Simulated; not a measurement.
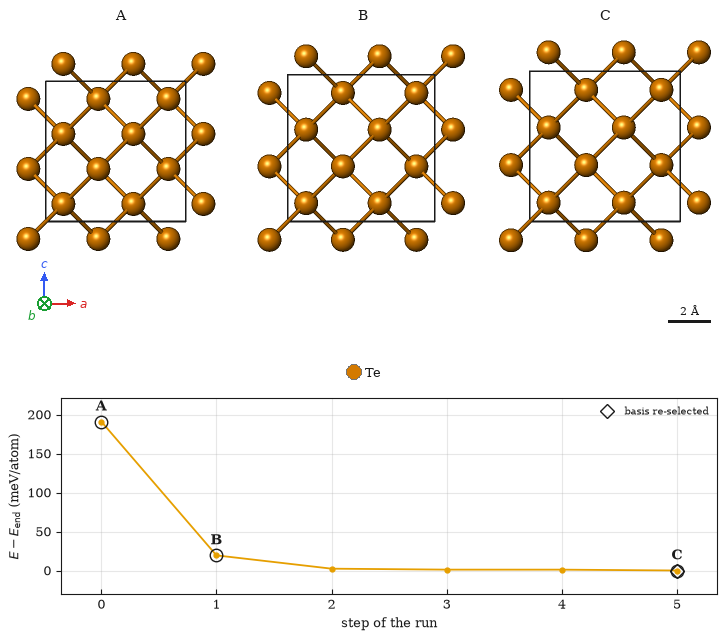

Frames of a relaxation of solid Te (a generated structure, set up in Fd-3m), marked on the history of the run. The picture is a ball-and-stick view of the conventional cell (4 times the calculation's cell), seen along the b axis. Lengths and directions refer to the drawn axes.

Phase: diamond.

The calculation used DFT, RPBE, plane waves (420 eV) with PAW, scalar-relativistic.

Input file:
```yaml
crystal:
  lattice:
    - [0.0, 3.3891640866, 3.3891640866]
    - [3.3891640866, 0.0, 3.3891640866]
    - [3.3891640866, 3.3891640866, 0.0]
  atoms:
    - { symbol: Te, position: [0.125, 0.125, 0.125] }
    - { symbol: Te, position: [0.875, 0.875, 0.875] }
hamiltonian:
  xc: rpbe
  pseudopotentials:
    kind: paw
    paw:
      Te: "pseudopotentials/Te.paw"
basis:
  ecutwfc: 420
  fft_grid_basis: typed
kpoints:
  mp_grid: { grid: [8, 8, 8], shift: [0, 0, 0] }
magnetization:
  spin_polarized: false
scf:
  occupations: { method: fermi_dirac, width: 0.1 }
relax:
  max_steps: 60
  f_tol: 0.01
  cell: {}
```

What happens along the run?

Answer. The atoms keep their places relative to the cell (all moves are under 0.005 Å). Cell: a = b = c 6.778 → 7.276 Å (+7.3 %). Volume +23.7 %. Some distances before and after: Te1–Te2 2.935 → 3.151 Å. The space group stays Fd-3m (No. 227). Over 4 accepted moves (5 points after the start) the energy falls by 191 meV per atom. All forces vanish by symmetry, so only the cell relaxes. Pressure: 7.97 GPa at the start and 0.03 GPa at the end. The SCF was repeated once at an unchanged geometry on a basis and grid sized afresh for the cell, which shifted the energy by 1.1 meV per atom at most. Energy changes below include the shifts from bases selected anew. From step 0 to 1: volume +15.3 %, energy −172 meV per atom. From step 1 to 5: volume +7.2 %, energy −19.4 meV per atom.

```csv
step,"E − E(0), meV/atom","pressure, GPa","volume, Å³/atom",note
0,0.00,7.97,38.929,
1,-171.58,1.95,44.905,
2,-188.65,0.48,47.246,
3,-189.87,-0.05,48.251,
4,-189.89,0.00,48.154,
5,-190.99,0.03,48.154,"same geometry, new basis"
```

The RPBE relaxation behind this (2 atoms in its input) took 8.7 s (wall time) on 2 threads of Intel Xeon Platinum 8259CL (Skylake/Cascade Lake). The host was shared, so the time is rough. The program was a development build.
